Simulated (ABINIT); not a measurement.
Phonon calculation, with input and output: Cu (part 3 of 3)

The same run, continued: Cu (3 atoms in the cell); Kohn-Sham DFT of a periodic cell, LDA, HGH LDA, no spin polarisation (ABINIT 10.8.3); cutoff 380.96 eV, 10×10×10 k-mesh, methfessel-paxton of 0.1 eV. The structure was built on a prototype by a generator; it need not be a known phase.

Geometry of the input (Å; fractional positions):
```
0.0000  2.7805  2.7805
2.7805  0.0000  2.7805
2.7805  2.7805  0.0000
Cu 0.2474  0.2494  0.2527
Cu 0.7451  0.7569  0.7498
Cu 0.4939  0.5006  0.5023
```

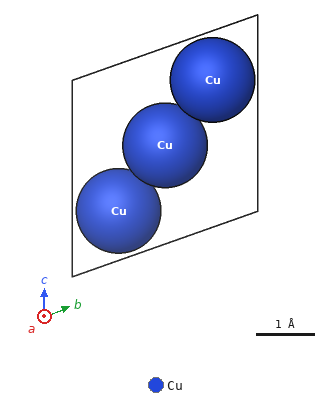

Figure 1. The input geometry (spheres-only view of the cell of the calculation, along the a axis). An atom can appear more than once, as a periodic image.

## The program's output, continued
```
 2DEtotal=    0.1266361855E+01 Ha. Also 2DEtotal=    0.344594615607E+02 eV
    (2DErelax=   -1.1647268118E+01 Ha. 2DEnonrelax=    1.2913629973E+01 Ha)
    (  non-var. 2DEtotal :    1.2663619453E+00 Ha)

================================================================================

 ---- first-order wavefunction calculations are completed ----

 ==> Compute Derivative Database <==

  Dynamical matrix, in cartesian coordinates,
   if specified in the inputs, asr has been imposed
     j1       j2             matrix element
  dir pert dir pert     real part    imaginary part

   1    1   1    1        -0.0031291334        -0.0000000000
   1    1   2    1         0.0001556350        -0.0000000000
   1    1   3    1         0.0003804549         0.0000000000
   1    1   1    2         0.0148214302         0.0000000000
   1    1   2    2         0.0000464232         0.0000000000
   1    1   3    2        -0.0000473394        -0.0000000000
   1    1   1    3        -0.0116922969         0.0000000000
   1    1   2    3        -0.0002020583         0.0000000000
   1    1   3    3        -0.0003331155        -0.0000000000

   2    1   1    1         0.0001556610        -0.0000000000
   2    1   2    1        -0.0031039849         0.0000000000
   2    1   3    1        -0.0001039049        -0.0000000000
   2    1   1    2         0.0000497030         0.0000000000
   2    1   2    2         0.0147962908        -0.0000000000
   2    1   3    2         0.0000455507         0.0000000000
   2    1   1    3        -0.0002053640         0.0000000000
   2    1   2    3        -0.0116923058        -0.0000000000
   2    1   3    3         0.0000583541         0.0000000000

   3    1   1    1         0.0003804149         0.0000000000
   3    1   2    1        -0.0001039483        -0.0000000000
   3    1   3    1        -0.0031023197        -0.0000000000
   3    1   1    2        -0.0000436259        -0.0000000000
   3    1   2    2         0.0000378441         0.0000000000
   3    1   3    2         0.0147843461        -0.0000000000
   3    1   1    3        -0.0003367890        -0.0000000000
   3    1   2    3         0.0000661042         0.0000000000
   3    1   3    3        -0.0116820264         0.0000000000

   1    2   1    1         0.0148214304        -0.0000000000
   1    2   2    1         0.0000497032        -0.0000000000
   1    2   3    1        -0.0000436258         0.0000000000
   1    2   1    2        -0.0031148205         0.0000000000
   1    2   2    2        -0.0007169456        -0.0000000000
   1    2   3    2         0.0001764981        -0.0000000000
   1    2   1    3        -0.0117066098        -0.0000000000
   1    2   2    3         0.0006672424         0.0000000000
   1    2   3    3        -0.0001328723         0.0000000000

   2    2   1    1         0.0000464232        -0.0000000000
   2    2   2    1         0.0147962908         0.0000000000
   2    2   3    1         0.0000378439        -0.0000000000
   2    2   1    2        -0.0007169451        -0.0000000000
   2    2   2    2        -0.0030896997         0.0000000000
   2    2   3    2        -0.0003890656         0.0000000000
   2    2   1    3         0.0006705219         0.0000000000
   2    2   2    3        -0.0117065911        -0.0000000000
   2    2   3    3         0.0003512217         0.0000000000

   3    2   1    1        -0.0000473393         0.0000000000
   3    2   2    1         0.0000455508        -0.0000000000
   3    2   3    1         0.0147843462         0.0000000000
   3    2   1    2         0.0001765144        -0.0000000000
   3    2   2    2        -0.0003890553         0.0000000000
   3    2   3    2        -0.0030883120        -0.0000000000
   3    2   1    3        -0.0001291750         0.0000000000
   3    2   2    3         0.0003435044         0.0000000000
   3    2   3    3        -0.0116960342         0.0000000000

   1    3   1    1        -0.0116922984        -0.0000000000
   1    3   2    1        -0.0002053648        -0.0000000000
   1    3   3    1        -0.0003367884         0.0000000000
   1    3   1    2        -0.0117066113         0.0000000000
   1    3   2    2         0.0006705210        -0.0000000000
   1    3   3    2        -0.0001291740        -0.0000000000
   1    3   1    3         0.0233989098        -0.0000000000
   1    3   2    3        -0.0004651562         0.0000000000
   1    3   3    3         0.0004659624        -0.0000000000

   2    3   1    1        -0.0002020588        -0.0000000000
   2    3   2    1        -0.0116923077         0.0000000000
   2    3   3    1         0.0000661038        -0.0000000000
   2    3   1    2         0.0006672420        -0.0000000000
   2    3   2    2        -0.0117065931         0.0000000000
   2    3   3    2         0.0003435041        -0.0000000000
   2    3   1    3        -0.0004651831         0.0000000000
   2    3   2    3         0.0233989008        -0.0000000000
   2    3   3    3        -0.0004096079         0.0000000000

   3    3   1    1        -0.0003331149         0.0000000000
   3    3   2    1         0.0000583535        -0.0000000000
   3    3   3    1        -0.0116820280        -0.0000000000
   3    3   1    2        -0.0001328713        -0.0000000000
   3    3   2    2         0.0003512208        -0.0000000000
   3    3   3    2        -0.0116960356        -0.0000000000
   3    3   1    3         0.0004659861        -0.0000000000
   3    3   2    3        -0.0004095743         0.0000000000
   3    3   3    3         0.0233780635         0.0000000000

  Phonon wavevector (reduced coordinates) :  0.00000  0.00000  0.00000
 Phonon energies in Hartree :
  -3.971664E-04 -3.961878E-04 -3.863046E-04  0.000000E+00  0.000000E+00
   0.000000E+00  5.447141E-04  5.455785E-04  5.608637E-04
 Phonon frequencies in cm-1    :
  -8.716796E+01 -8.695316E+01 -8.478406E+01  0.000000E+00  0.000000E+00
   0.000000E+00  1.195509E+02  1.197406E+02  1.230953E+02

== END DATASET(S) ==============================================================
================================================================================

 -outvars: echo values of variables after computation  --------
            acell      7.4309540166E+00  7.4309540166E+00  7.4309540166E+00 Bohr
           etotal1    -1.4236756561E+00
           etotal2     1.2663618549E+00
            fcart1    -3.1845289313E-04  1.6186836036E-04 -5.4845250187E-04
                       1.2154019425E-04 -3.0605758873E-04 -5.7806283341E-05
                       1.9691269888E-04  1.4418922837E-04  6.0625878521E-04
            fcart2     0.0000000000E+00  0.0000000000E+00  0.0000000000E+00
                       0.0000000000E+00  0.0000000000E+00  0.0000000000E+00
                       0.0000000000E+00  0.0000000000E+00  0.0000000000E+00
            rprim      0.0000000000E+00  7.0710678120E-01  7.0710678120E-01
                       7.0710678120E-01  0.0000000000E+00  7.0710678120E-01
                       7.0710678120E-01  7.0710678120E-01  0.0000000000E+00
           strten1     1.6382633230E-03  1.6382617251E-03  1.6382925102E-03
                      -2.3798388113E-06  2.4789728245E-06 -2.6356281768E-06
           strten2     0.0000000000E+00  0.0000000000E+00  0.0000000000E+00
                       0.0000000000E+00  0.0000000000E+00  0.0000000000E+00
           xangst      1.3961085930E+00  1.3904501737E+00  1.3814801194E+00
                       4.1895853681E+00  4.1568944418E+00  4.1765390275E+00
                       2.7885885682E+00  2.7700812274E+00  2.7653070231E+00
             xred      2.4740100000E-01  2.4943600000E-01  2.5266200000E-01
                       7.4514900000E-01  7.5690600000E-01  7.4984100000E-01
                       4.9393100000E-01  5.0058700000E-01  5.0230400000E-01
 Calculation completed.
```

## Summary

```csv
quantity,value
outcome,converged
space group (tolerance 0.01 Å),P1 (1)
electrons treated,3
free energy,−38.7402 eV
Fermi energy,−4.287 eV
gap on the k-point mesh,none (metallic)
pressure,−48.20 GPa
largest force (length of the vector),0.034 eV/Å
wall time,15 min
peak memory,0.24 GiB
```

## Remarks

Points of doubt noted for this run: atoms not at rest. The cell is under a tension of 48 GPa at this level, so it is not at its volume of zero pressure.

Hardware used: one thread of Intel Xeon Platinum 8488C (Sapphire Rapids). The host was shared with other jobs.
